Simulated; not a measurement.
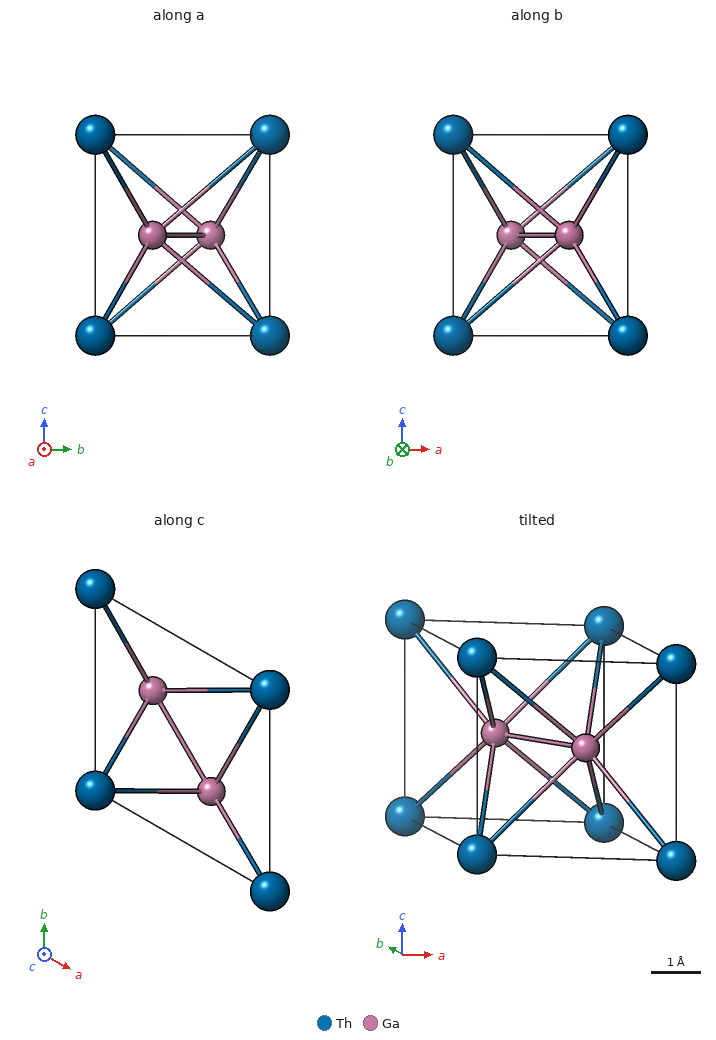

The figure gives a ball-and-stick picture of the atoms, viewed along the a axis, along the b axis, along the c axis and slightly off an axis. Thin lines show the unit cell, with boundary atoms drawn in all their periodic places.

Lattice parameters: a = 4.182 Å, b = 4.182 Å, c = 4.168 Å, α = 90.00°, β = 90.00°, γ = 120.00°. Put a along x and b in the xy plane.

Q: Reconstruct the structure as a POSCAR file, with free fractional coordinates to two decimals.

A:
```
Th Ga
1.0
     4.182    0.000    0.000
    -2.091    3.622    0.000
     0.000    0.000    4.168
Th Ga
1 2
Direct
  0.00 0.00 0.00
  0.33 0.66 0.50
  0.66 0.33 0.50
```

The initial geometry was a structure type known for this compound. The cell was then strained or its atoms displaced on purpose. The program was used for an electronic-structure calculation on it.

Time and hardware: the LDA single point behind this (3 atoms in its input) took 11 s of wall time on 4 threads of Arm Neoverse N1, with a peak memory of 0.53 GiB. The host was shared, and the program was a development build.
